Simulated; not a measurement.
## Two runs on TiSi$_{2}$

System: TiSi$_{2}$ (P6/mmm, 3 atoms in the cell).
Method of the first run: Kohn-Sham DFT of a periodic cell, PBE, NC, no spin polarisation.

The structure was built on a prototype by a generator; it need not be a known phase. Text and figures count atoms from 1; the logs count them from 0 in places.

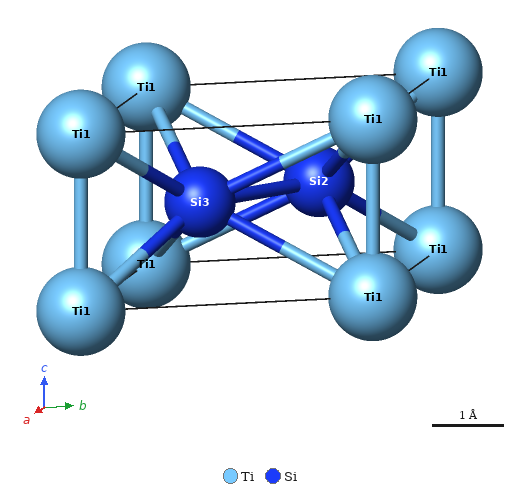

The input geometry (ball-and-stick view of the cell of the calculation, seen slightly off an axis; atoms are numbered from 1 in the order of the input).

Input, the first run:
```yaml
crystal:
  lattice:
    - [4.37464, 0.0, 0.0]
    - [-2.18732, 3.78855, 0.0]
    - [0.0, 0.0, 2.56101]
  atoms:
    - { symbol: Ti, position: [0.0, 0.0, 0.0] }
    - { symbol: Si, position: [0.33333, 0.66667, 0.5] }
    - { symbol: Si, position: [0.66667, 0.33333, 0.5] }
hamiltonian:
  xc: pbe
  pseudopotentials: { kind: nc }
kpoints:
  mp_grid: { grid: [7, 7, 10] }
scf:
  occupations: { method: fermi_dirac, width: 0.05 }
output:
  forces: true
  stress: true
  eigenvalues: true
  write_density: true
  write_potential: true
  elf: true
  volumetric_format: npy
```

Launched with:
```bash
dft run input.yaml --threads 2 --pin off --max-ram 5632MiB --backend cpu --events-out ev --progress --plain --runs-dir out
```

Hardware: 2 threads of Intel Xeon @ 2.70GHz, 189 GiB of memory available, shared host.

Output, shortened to warnings, some set-up lines, iterations and results (the first run):
```
Warning: the atoms were moved onto the symmetric positions of the space group found under crystal.symmetry.tolerance 1.0e-5 (fractional; no operation is sought that the atoms, as they stand in a round, miss by more than twice it, and no atom is moved by as much as it), and the run uses the moved positions. Before a round's move an operation carried an atom to 4.37e-5 Å from where it should land, …
Basis set: ecut = 1155 eV, 3723 PW (Γ), exchange–correlation on 100×100×60 points (8 copies of the dense FFT grid, shifted against one another)
Symmetry: 24 space group operations
k-points: 48 of 490
Initial density: superposition of atomic densities (chi_scale 0.1, normalization cell, long waves kept (reshape's long-wave potential 0.00 eV rms))
[...]
SCF iter   1: F=—  HF=-1849.797852 eV  |F-HF|=—  |Δ(HF+E_count)|=         —  Δρ=5.32e-2  dr2=2.34e0  ethr=3.10e-3  ⟨swp⟩=7.3  Hψ=4593  notcnv=0
SCF iter   2: F=—  HF=-1849.439681 eV  |F-HF|=—  |Δ(HF+E_count)|=   3.58e-1  Δρ=2.89e-2  dr2=3.23e-1  ethr=3.10e-3  ⟨swp⟩=3.0  Hψ=1363  notcnv=0
SCF iter   3: F=—  HF=-1849.333633 eV  |F-HF|=—  |Δ(HF+E_count)|=   1.06e-1  Δρ=1.37e-2  dr2=1.04e-1  ethr=1.61e-3  ⟨swp⟩=3.4  Hψ=1540  notcnv=0
SCF iter   4: F=—  HF=-1849.318289 eV  |F-HF|=—  |Δ(HF+E_count)|=   1.53e-2  Δρ=2.46e-3  dr2=1.64e-3  ethr=5.20e-4  ⟨swp⟩=2.9  Hψ=1129  notcnv=0
SCF iter   5: F=—  HF=-1849.317826 eV  |F-HF|=—  |Δ(HF+E_count)|=   4.62e-4  Δρ=8.88e-4  dr2=4.45e-4  ethr=8.18e-6  ⟨swp⟩=2.6  Hψ=1267  notcnv=0
SCF iter   6: F=—  HF=-1849.317768 eV  |F-HF|=—  |Δ(HF+E_count)|=   5.87e-5  Δρ=3.16e-4  dr2=5.95e-5  ethr=2.22e-6  ⟨swp⟩=1.6  Hψ=762  notcnv=0
SCF iter   7: F=—  HF=-1849.317728 eV  |F-HF|=—  |Δ(HF+E_count)|=   3.95e-5  Δρ=2.54e-5  dr2=2.80e-7  ethr=2.97e-7  ⟨swp⟩=2.1  Hψ=938  notcnv=0
SCF iter   8: F=-1849.317728 eV  HF=-1849.317728 eV  |F-HF|=7.68e-9  |Δ(HF+E_count)|=   1.36e-7  Δρ=7.45e-6  dr2=1.03e-8  ethr=5.00e-10  ⟨swp⟩=14.1  Hψ=6190  notcnv=0
SCF 1 converged in 8 iterations: F = -1849.317728 eV  dr2 = 1.03e-8
  Residual-converged pass: ⟨swp⟩=1.0  Hψ=866  notcnv=0  max |occ|·‖R‖ = 7.1e-9 eV (tolerance 1.0e-8 eV)  dr2=1.03e-8  max |Δocc| = 8.5e-11
SCF converged after 8 iterations
Free energy (F): -1849.317728 eV
Harris-Foulkes:  -1849.317728 eV  (|F-HF|=7.68e-9)
Internal energy: -1849.301186 eV  (E = F + TS)
E sigma→0 (E₀):  -1849.309457 eV
Entropy (-TS):   -0.016542 eV (-5.514 meV/atom)
Fermi energy:    13.012343 eV
--- Per-component energies (eV) ---
  E_band       = -107.367316
  E_kinetic    = 743.863824
  E_local      = -1460.128746  (includes V_loc(G=0)·N_el)
  E_nonlocal   = 47.410271
  E_hartree    = 460.424423
  E_xc         = -326.214996
  E_vxc        = -359.364714  (∫ρ·V_xc dr)
  E_ewald      = -1314.655962
  E_smearing   = -0.016542  (= −TS)
  E_closure    = 0.000000  (closes the sum)
  Σ components = -1849.317728   (vs F -1849.317728, Δ=0.00e0)
--- Forces (eV/Å), atoms counted from 1 ---
  atom   1  Ti    -0.00000000    -0.00000000     0.00000000
  atom   2  Si    -0.00000000    -0.00000000     0.00000000
  atom   3  Si    -0.00000000     0.00000000    -0.00000000
  max |Σ_I F_I| component: 5.55e-17 eV/Å
--- Stress (GPa, compression-positive) ---
        0.094499       0.000000      -0.000000
       -0.000000       0.094499      -0.000000
       -0.000000      -0.000000      -0.731237
  P = ⅓ Tr σ = -0.1807 GPa (-1.807 kbar)
```

The input of the second run differs as follows (lines with − go, lines with + come):
```diff
-  pseudopotentials: { kind: nc }
+  pseudopotentials: { kind: paw }
-  mp_grid: { grid: [7, 7, 10] }
+  mp_grid: { grid: [3, 3, 4] }
-  write_density: true
-  write_potential: true
-  elf: true
-  volumetric_format: npy
```

Predict how the results change.

The total energies belong to different models, so their difference says nothing on which is more stable or more accurate. The pressure goes from −0.18 to −1.43 GPa. The SCF takes 6 iterations against 8. The default cutoff goes from 1155 to 420 eV with the change. The irreducible k-points go from 48 to 9. The plane waves at Γ go from 3723 to 855. The two runs start from different initial densities, which also moves the count.

Output, shortened to warnings, some set-up lines, iterations and results (the second run):
```
Warning: the atoms were moved onto the symmetric positions of the space group found under crystal.symmetry.tolerance 1.0e-5 (fractional; no operation is sought that the atoms, as they stand in a round, miss by more than twice it, and no atom is moved by as much as it), and the run uses the moved positions. Before a round's move an operation carried an atom to 4.37e-5 Å from where it should land, …
Basis set: ecut = 420 eV, 855 PW (Γ), exchange–correlation on 60×60×36 points (8 copies of the dense FFT grid, shifted against one another)
Symmetry: 24 space group operations
k-points: 9 of 36
Initial density: superposition of atomic densities (neutral atoms: chi_scale 0, normalization atom), corrected by the library's trained network
[...]
SCF iter   1: F=—  HF=-3772.004650 eV  |F-HF|=—  |Δ(HF+E_count)|=         —  Δρ=6.49e-3  dr2=1.26e-2  ethr=1.77e-3  ⟨swp⟩=5.0  Hψ=698  notcnv=0
SCF iter   2: F=—  HF=-3772.000937 eV  |F-HF|=—  |Δ(HF+E_count)|=   3.71e-3  Δρ=2.61e-3  dr2=1.47e-3  ethr=6.28e-5  ⟨swp⟩=1.2  Hψ=201  notcnv=0
SCF iter   3: F=—  HF=-3772.000720 eV  |F-HF|=—  |Δ(HF+E_count)|=   2.17e-4  Δρ=6.03e-4  dr2=1.07e-4  ethr=7.34e-6  ⟨swp⟩=2.6  Hψ=205  notcnv=0
SCF iter   4: F=—  HF=-3772.000717 eV  |F-HF|=—  |Δ(HF+E_count)|=   3.08e-6  Δρ=1.49e-4  dr2=4.08e-6  ethr=5.33e-7  ⟨swp⟩=2.0  Hψ=148  notcnv=0
SCF iter   5: F=—  HF=-3772.000700 eV  |F-HF|=—  |Δ(HF+E_count)|=   1.66e-5  Δρ=1.80e-5  dr2=6.24e-8  ethr=2.04e-8  ⟨swp⟩=2.1  Hψ=160  notcnv=0
SCF iter   6: F=-3772.000700 eV  HF=-3772.000700 eV  |F-HF|=4.37e-11  |Δ(HF+E_count)|=   7.48e-9  Δρ=2.69e-6  dr2=1.58e-9  ethr=3.12e-10  ⟨swp⟩=1.9  Hψ=430  notcnv=0
SCF 1 converged in 6 iterations: F = -3772.000700 eV  dr2 = 1.58e-9
SCF converged after 6 iterations
Free energy (F): -3772.000700 eV
Harris-Foulkes:  -3772.000700 eV  (|F-HF|=4.37e-11)
Internal energy: -3771.989809 eV  (E = F + TS)
E sigma→0 (E₀):  -3771.995254 eV
Entropy (-TS):   -0.010892 eV (-3.631 meV/atom)
Fermi energy:    12.979519 eV
--- Per-component energies (eV) ---
  E_band       = -107.895623
  E_kinetic    = 360.071029
  E_local      = -1052.889744  (includes V_loc(G=0)·N_el)
  E_nonlocal   = 58.627170
  E_hartree    = 461.495029
  E_xc         = -211.113257
  E_vxc        = -219.995205  (∫ρ·V_xc dr)
  E_paw        = -2073.524204  (= ΣΔE_a)
  E_vpaw       = -176.699892  (= ΣTr[D̂ρ^β])
  E_aug_tail   = 0.000130  (compensation charges beyond the density's cutoff)
  E_ewald      = -1314.655962
  E_smearing   = -0.010892  (= −TS)
  E_closure    = 0.000000  (closes the sum)
  Σ components = -3772.000700   (vs F -3772.000700, Δ=0.00e0)
--- Forces (eV/Å), atoms counted from 1 ---
  atom   1  Ti    -0.00000000     0.00000000     0.00000000
  atom   2  Si    -0.00000000    -0.00000000     0.00000000
  atom   3  Si     0.00000000     0.00000000    -0.00000000
  max |Σ_I F_I| component: 1.58e-30 eV/Å
--- Stress (GPa, compression-positive) ---
       -7.369414       0.000000       0.000000
        0.000000      -7.369414      -0.000000
        0.000000      -0.000000      10.446346
  P = ⅓ Tr σ = -1.4308 GPa (-14.308 kbar)
```

The two runs side by side:

| quantity | the first run | the second run |
| --- | --- | --- |
| outcome | converged | converged |
| free energy per atom (eV) | −616.4392 | −1257.3336 |
| energy per atom, smearing taken to zero (eV) | −616.4365 | −1257.3318 |
| gap on the mesh (eV) | 0.00 | 0.00 |
| pressure (GPa) | −0.18 | −1.43 |
| largest force (eV/Å) | 0.000 | 0.000 |
| SCF iterations | 8 | 6 |
| irreducible k-points | 48 | 9 |
| plane waves at Γ | 3723 | 855 |
| wall time (shared host) | 4.5 s | 0.62 s |

For both runs: Warnings: the structure was made exactly symmetric. For the second run: The k-point mesh is coarse for a cell of this size, so the results may not be converged.
